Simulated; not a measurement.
System: CdCu2SnTe4.

```
CELL_PARAMETERS angstrom
6.19308 0.00006 -0.00008
0.00006 6.19306 0.00002
-0.00025 0.00013 12.28917
ATOMIC_POSITIONS crystal
Cu 0.49999 0.00002 0.24999
Cu 0.99999 0.50002 0.74999
Cu 0.99999 0.50002 0.25001
Cu 0.49999 0.00002 0.75001
Cd 0.00000 0.00000 0.50000
Cd 0.50000 0.50000 0.00000
Sn 0.00000 0.00001 0.00000
Sn 0.50000 0.50001 0.50000
Te 0.24981 0.24984 0.14321
Te 0.74981 0.74984 0.64321
Te 0.74981 0.25019 0.35679
Te 0.24981 0.75019 0.85679
Te 0.25018 0.74983 0.35679
Te 0.75018 0.24983 0.85679
Te 0.25017 0.25020 0.64321
Te 0.75017 0.75020 0.14321
```

Space group I-42m (the run itself found P1); started from the stannite prototype, which need not be the ambient phase; changed on purpose from its base cell (shaken); computed without spin polarisation.

All numbers below come from DFT, PBEsol, plane waves, PAW.

What can the converged valence pseudo-density and electron localisation function tell about the bonding?

Sn–Te (2.81 Å): the density is about 0.4 e/Å³ at the midpoint; the ELF peaks at about 0.70 in the valence shell of Te, 1.3 Å from its nucleus, and is about 0.65 at the midpoint.
Cd–Te (2.81 Å): the density is about 0.35 e/Å³ at the midpoint; the ELF is about 0.50 at the midpoint.

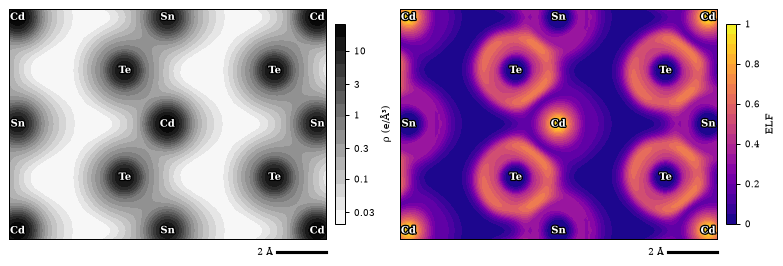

Computed valence pseudo-density and electron localisation function on the (110) plane of the conventional cell, in this order. 

Core electrons are frozen (PAW), and the valence fields are smoothed inside the atomic spheres.

The PBEsol relaxation behind this (8 atoms in its input) needed 2.6 min of wall time on 4 threads of Arm Neoverse V1, with a peak memory of 1.1 GiB. Command: `dft run input.yaml --threads 4 --pin off --max-ram 4608MiB --backend cpu --events-out ev --progress --plain --runs-dir out`. The host was shared, so the time is rough. The program was a development build.
